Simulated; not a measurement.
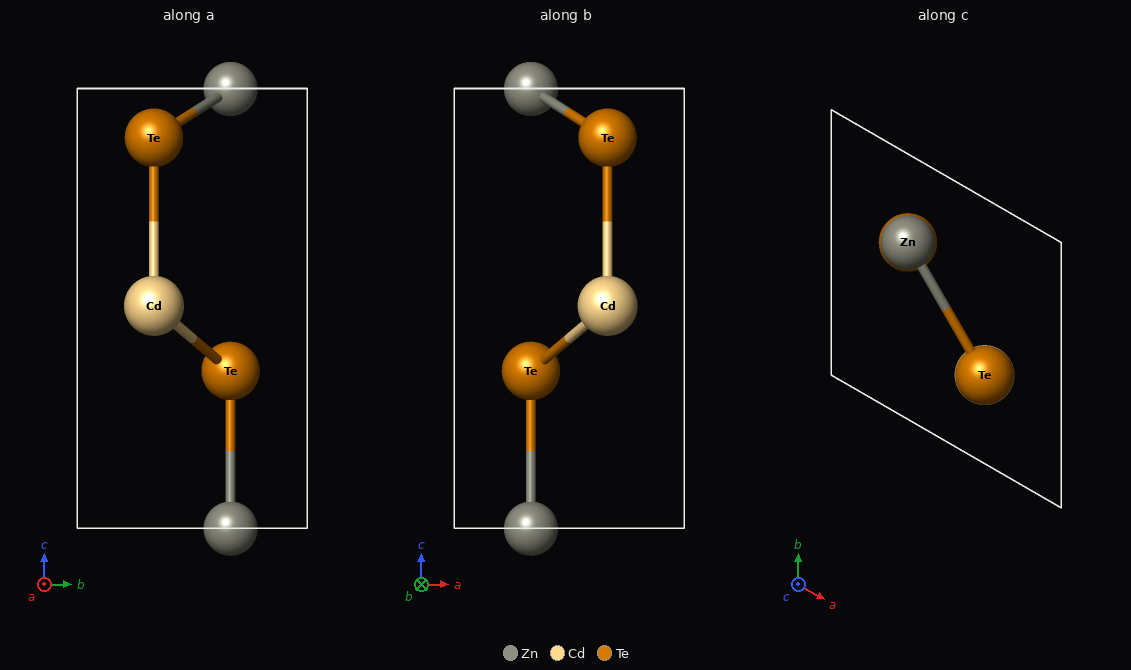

We look at a ball-and-stick model of the crystal along the a axis, along the b axis and along the c axis. The parallelepiped is the conventional unit cell.

Lattice parameters: a = 4.461 Å, b = 4.461 Å, c = 7.392 Å, α = 90.00°, β = 90.00°, γ = 120.00°.

Q: Reconstruct the structure as a table of Wyckoff sites, with free fractional coordinates to two decimals.

A: Space group P3m1 (No. 156).
```json
{"atom": "Zn", "site": "1b", "x": "0.3333", "y": "0.6667", "z": "0.00"}
{"atom": "Cd", "site": "1c", "x": "0.6667", "y": "0.3333", "z": "0.51"}
{"atom": "Te", "site": "1b", "x": "0.3333", "y": "0.6667", "z": "0.36"}
{"atom": "Te", "site": "1c", "x": "0.6667", "y": "0.3333", "z": "0.89"}
```

Its origin is a structure type filled with these elements by a generator (whether the compound takes this form wasn't checked). Earlier steps of the study may have refined or changed the cell and positions. It was run through an electronic-structure code as a DFT input.

Run time: the run behind this (4 atoms in its input) took 8.2 min of wall time on 2 threads of Intel Xeon at 2.5 GHz (Skylake/Cascade Lake), with a peak memory of 0.85 GiB. The host was shared with other jobs. The program was a development build.
